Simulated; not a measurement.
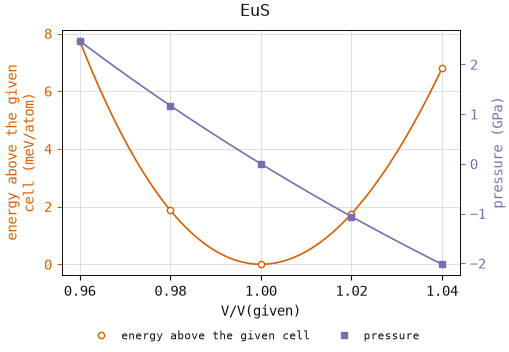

Figure. Energy above the given cell and pressure against V/V(given) for EuS, space group Fm-3m (No. 225) (cell built by us, not taken from a database).

V(given) is 25.99 Å³/atom.

The energy above the given cell is 7.74 meV/atom at V/V(given) 0.96 and 6.79 meV/atom at 1.04; the lowest computed point is at V/V(given) 1.00 (0.00 meV/atom), and no other minimum shows among the points. The pressure falls from 2.47 GPa at V/V(given) 0.96 to −2.02 GPa at 1.04, and changes sign near 1.00. The bulk modulus is 55.8 GPa. The bulk modulus pressure slope is 3.86. The gap on the k mesh is 0.356 eV.

Computed with an electronic-structure code: plane-wave density functional theory, PAW datasets, Gaussian smearing 0.05 eV: equation of state, the given zero-pressure cell scaled in volume with shape and atoms relaxed (as far as symmetry leaves them free). Level: r2SCAN with rVV10, collinear spin. Hubbard U_eff: Eu 4 eV. The state reached is ferromagnetic.

exact exchange fraction 0; fraction rule fixed; exchange screening 0 1/Å; wave cutoff 500 eV; k mesh 8×8×8.

Cell as given: a = 4.189 Å, b = 4.189 Å, c = 4.189 Å, α = 60.00°, β = 60.00°, γ = 60.00°; 2 atoms.

Caveats: a gap on the mesh alone may be smaller or close between its points; no spin-orbit coupling, which matters for these elements; not tested for a lower state; state of the open shells carried from another run.

Time and hardware: 5 of the runs behind this (inputs of 2 atoms) needed 4.9 to 5.3 s of wall time each (median 5.1 s), on 4 threads of Intel Xeon Platinum 8488C (Sapphire Rapids). Launch command: `dft run input.yaml --threads 4 --pin off --max-ram 6144MiB --backend cpu --events-out ev --progress --plain --runs-dir out`. The hosts were shared, and the program was a development build.
